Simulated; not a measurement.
System: BaHg, space group Pm-3m (No. 221) (cell built by us, not taken from a database).

Starting cell:
```
Ba Hg
1.0
     4.20638    0.00000    0.00000
     0.00000    4.20638    0.00000
     0.00000    0.00000    4.20638
Ba Hg
1 1
Direct
  0.00000 0.00000 0.00000
  0.50000 0.50000 0.50000
```

One of the inputs:
```
crystal:
  lattice:
    - [4.2342342624, 0.0, 0.0]
    - [0.0, 4.2342342624, 0.0]
    - [0.0, 0.0, 4.2342342624]
  atoms:
    - { symbol: Ba, position: [0.0, 0.0, 0.0] }
    - { symbol: Hg, position: [0.5, 0.5, 0.5] }
basis:
  ecutwfc: 420
  ecutrho_ratio: 4
kpoints:
  mp_grid: { grid: [8, 8, 8] }
hamiltonian:
  xc: pbe
scf:
  occupations: { method: gaussian, width: 0.05 }
output:
  forces: true
  stress: true
  eigenvalues: true
```

Command:
```bash
dft run input.yaml --threads 2 --pin off --max-ram 2662MiB --backend cpu --events-out ev --progress --plain --runs-dir out
```

Calculation: plane-wave density functional theory, PAW datasets, Gaussian smearing 0.05 eV: equation of state, the given cell scaled in volume with shape and atoms relaxed at each volume (as far as symmetry leaves them free); third-order Birch-Murnaghan fit. Level: PBE, no spin polarisation.

```csv
setting,value
PAW set,soft_2
wave cutoff,420 eV
k mesh,8×8×8
```

V(given) is 37.21 Å³/atom.

Describe the result: the energy above the given cell and pressure against V/V(given). The V/V(given) takes the values 0.945, 0.960, 0.980, 1.000, 1.020, 1.040, 1.070, 1.100.

A third-order Birch–Murnaghan fit gives V0 = 37.21 Å³/atom, B0 = 22.5 GPa and B′ = 4.7. The energy above the given cell is 8.78 meV/atom at V/V(given) 0.945 and 21.88 meV/atom at 1.100; the lowest computed point is at V/V(given) 1.000 (0.00 meV/atom). The pressure falls from 1.460 GPa at V/V(given) 0.945 to −1.744 GPa at 1.100, and changes sign near 1.000. The solid is metallic at every point.

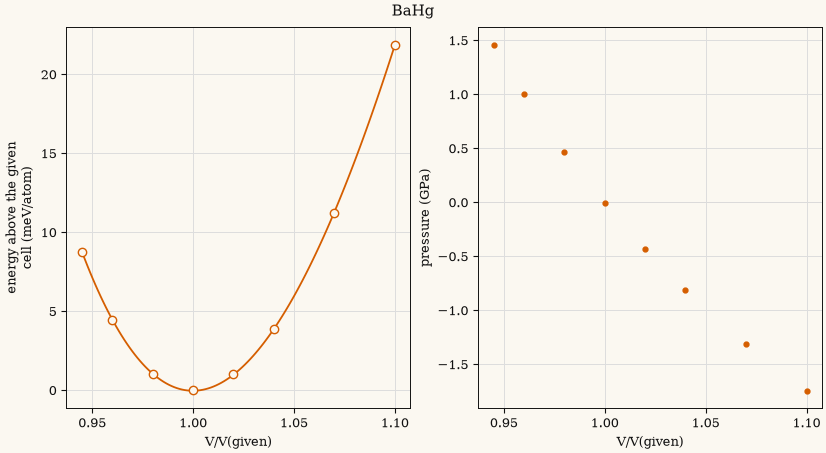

Timing: 8 of the runs behind this (PBE single point; inputs of 2 atoms) needed 1.2 to 9.4 s of wall time each (median 1.3 s), on 2 threads of Arm Neoverse V2. The hosts were shared with other jobs. The program was a development build.
